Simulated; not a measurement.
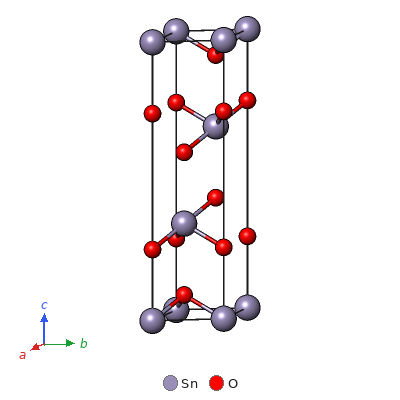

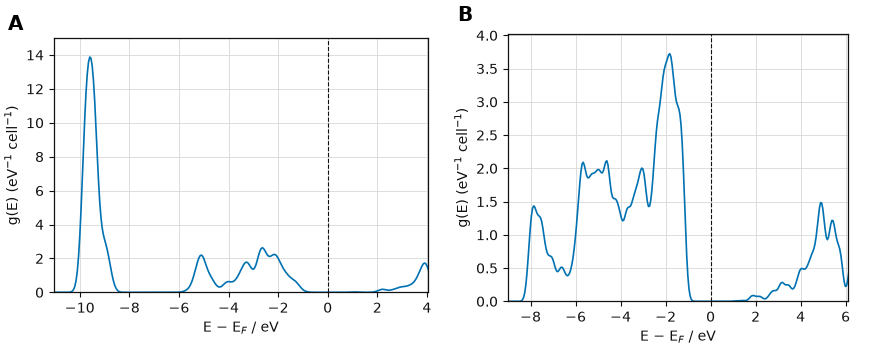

The first picture shows a structure, the second two computed total densities of states of different materials (energies from the Fermi level, put mid-gap where there is a gap; curves built from the levels of the k mesh are broadened by Gaussians of 0.3 to 0.4 eV). The structure was calculated with DFT, r2SCAN+rVV10, plane waves, PAW, no spin polarisation.

**Which plot belongs to the structure shown?**

B. The structure is SnO$_{2}$, space group R-3m, 3 atoms in the cell, PbI2-166 type type, and the calculation gives a gap of 2.2 eV. The other plot: A is CdS, space group I-4m2, 2 atoms in the cell, zincblende type, epitaxial (xy) strain −1.0% (HSE06, gap 2.1 eV).

Timing: of two timed runs behind this, the shorter needed 11 s of wall time and the longer 1.9 min, on 2 to 4 threads of Intel Xeon at 2.5 GHz (Skylake/Cascade Lake) or Intel Xeon at 2.7 GHz. Shared hosts; development build.
